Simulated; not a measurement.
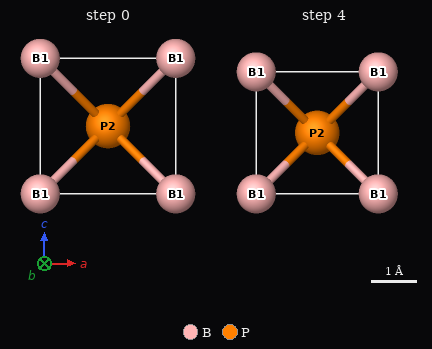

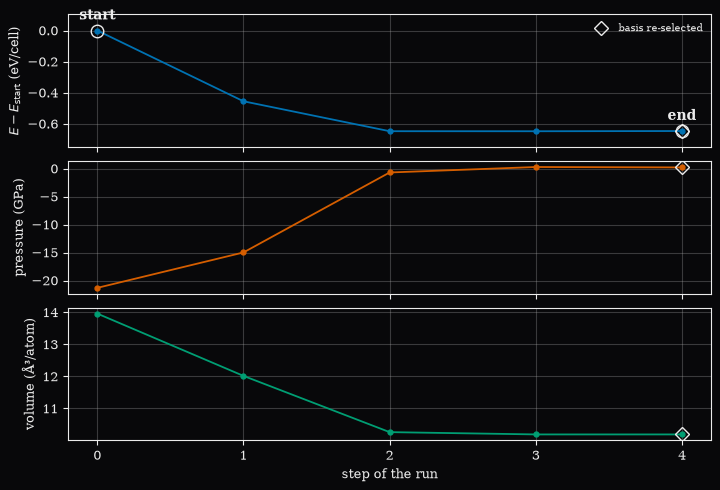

First and last geometry of a relaxation of solid BP (a generated structure, set up in Pm-3m) (coarse preliminary run), with the history of the run. The picture is a ball-and-stick view of the cell of the calculation, seen along the b axis.

Computed with DFT PBE, scalar-relativistic, plane waves, PAW. (plane-wave cutoff 420 eV; k-point mesh 6 × 6 × 6; occupations gaussian; smearing width 0.1 eV; no spin polarisation; cell and atoms relaxed; force threshold 0.04 eV/Å; at most 70 steps)

Read the history and describe the run.

It converged. No atom moves by more than 0.005 Å relative to the cell. The volume changes by −27.0 %, with a = b = c 3.034 → 2.732 Å (−10.0 %). Some distances before and after: P2–P2 3.034 → 2.732 Å, B1–P2 2.627 → 2.366 Å. The space group stays Pm-3m (No. 221). Over 3 accepted moves (4 points after the start) the energy falls by 0.646 eV per cell of the calculation. All forces vanish by symmetry, so only the cell relaxes. The pressure goes from −21.32 to 0.22 GPa. At 1 point the geometry stayed and the basis and grid were re-selected for the new cell (energy shift of 1.4 meV per cell of the calculation at most each time). Cost: 5.3 s on 1 thread of Intel(R) Xeon(R) Platinum 8259CL CPU @ 2.50GHz (Skylake/Cascade Lake) (shared host), peak memory 0.33 GiB.
